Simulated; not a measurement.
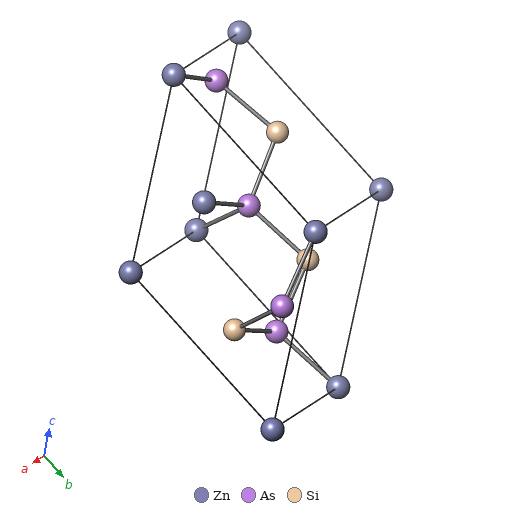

System: ZnSiAs₂, space group I-42d (No. 122) (cell built by us, not taken from a database). The picture shows the cell.

Input of the run:
```
crystal:
  lattice:
    - [-2.8021540466, 2.8021540466, 5.4651299017]
    - [2.8021540466, -2.8021540466, 5.4651299017]
    - [2.8021540466, 2.8021540466, -5.4651299017]
  atoms:
    - { symbol: Zn, position: [0.0, 0.0, 0.0] }
    - { symbol: As, position: [0.375, 0.3878624818, 0.5128624818] }
    - { symbol: Zn, position: [0.75, 0.25, 0.5] }
    - { symbol: As, position: [0.1378624818, 0.625, 0.0128624818] }
    - { symbol: Si, position: [0.5, 0.5, 0.0] }
    - { symbol: As, position: [0.875, 0.8621375182, 0.4871375182] }
    - { symbol: Si, position: [0.25, 0.75, 0.5] }
    - { symbol: As, position: [0.6121375182, 0.125, -0.0128624818] }
kpoints:
  mp_grid: { grid: [6, 6, 6] }
hamiltonian:
  xc: r2scan
scf:
  occupations: { method: fixed }
dielectric: {}
```

Calculation: Born effective charges by linear response at the zone centre, in units of the proton charge, Cartesian axes of the given cell; DFT, r2SCAN, plane waves, PAW. Level: r2SCAN, no spin polarisation.

| setting | value |
| --- | --- |
| periodic directions | 3 |
| potentials | PAW |
| wave cutoff | 500 eV |
| k mesh | 6×6×6 |

What does the calculation give for the mean Born effective charge of each atom? The cases: Zn 1; As 1; Zn 2; As 2; Si 1; As 3; Si 2; As 4.

Si 1 and Si 2 share the largest size, 1.87 e, and the charges add up to 0.00 e. Zn 1 and Zn 2 are equally anisotropic; for Zn 1: its diagonal components run from 1.59 to 1.89 e. The Born charge xx, in e, is 1.886 for Zn 1, −1.791 for As 1, 1.886 for Zn 2, −1.893 for As 2, 1.797 for Si 1, −1.791 for As 3, 1.797 for Si 2 and −1.893 for As 4. The Born charge zz, in e, is 1.586 for Zn 1, −1.794 for As 1, 1.586 for Zn 2, −1.794 for As 2, 2.002 for Si 1, −1.794 for As 3, 2.002 for Si 2 and −1.794 for As 4.

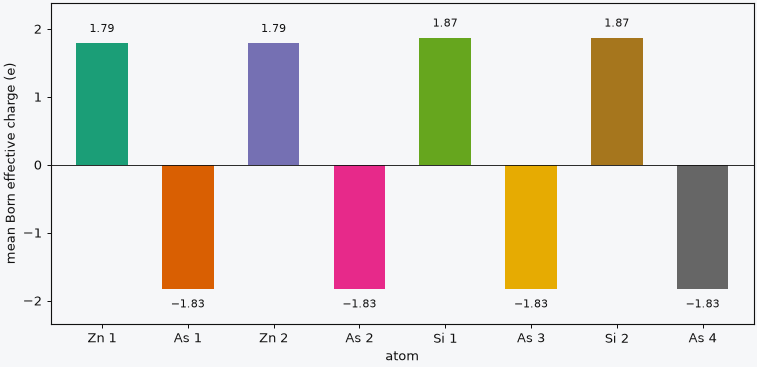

Limits of the calculation: empty bands loosely converged; reference bands not vouched for.
